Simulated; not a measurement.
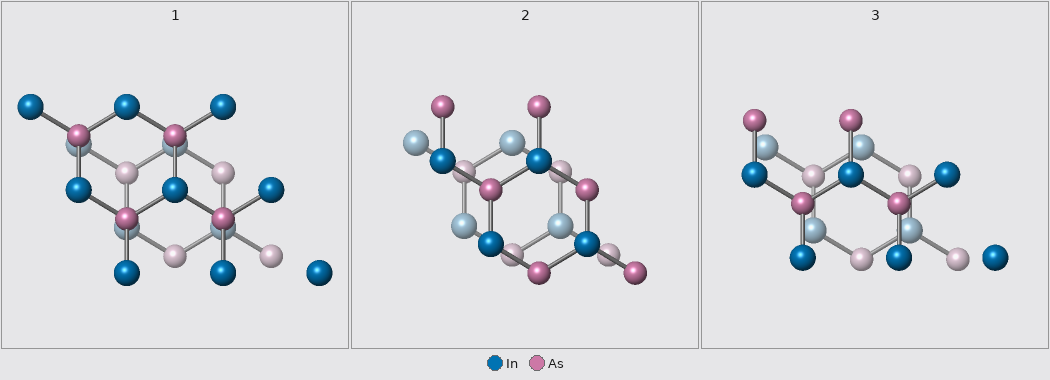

A bilayer of two InAs sheets of the honeycomb type (4 atoms in the cell). 
- The upper layer of a bilayer is slid over the lower one; relaxed at each slide: nothing; the origin of the map has As4 above In1; the distance between the facing planes is held at 4.29 Å.
- Places are given modulo a cell vector. The map is drawn in real space over the plane of the slide.
- Grid: 9 × 9 points; 19 points were computed and 62 follow by symmetry.
- Energies are in meV/Å², from the lowest grid point.
- At a held distance the lowest stacking need not be the one that binds best once the distance relaxes.
- All numbers below come from an electronic-structure code, DFT PBE+D3(BJ), scalar-relativistic, plane waves, PAW. Settings: cutoff 420 eV, k-mesh 6×6×1, gaussian smearing 0.05 eV, no spin polarisation.

The numbered pictures are structures from this grid. They are seen from 5° off the normal. The lower layer is drawn fainter.

> Rank them by energy, lowest first.

1, at (0/9, 0/9) of the cell vectors: 0.00 meV/Å²; 3, at (0/9, 2/9) of the cell vectors: 0.90 meV/Å²; 2, at (4/9, 3/9) of the cell vectors: 1.66 meV/Å².

The map, with the structures marked:

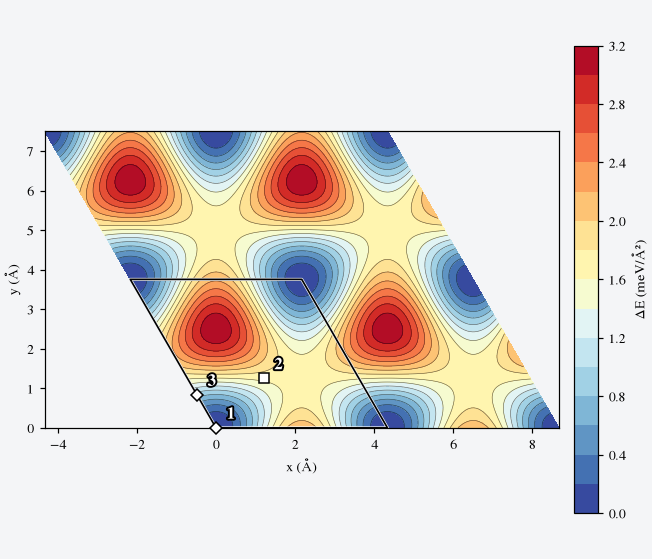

The picture shows filled contours, the outline of one cell of the 2 × 2 shown. Between grid points the surface is interpolated.

PAW datasets: the set soft_1.

The run behind this (4 atoms in its input) took 4.9 min of wall time on one thread of Arm Neoverse V2. Launch command: `dft run input.yaml --threads 1 --pin off --max-ram 3072MiB --backend cpu --events-out ev --progress --plain --runs-dir out`. The host was shared, so the time is rough. The program was a development build.
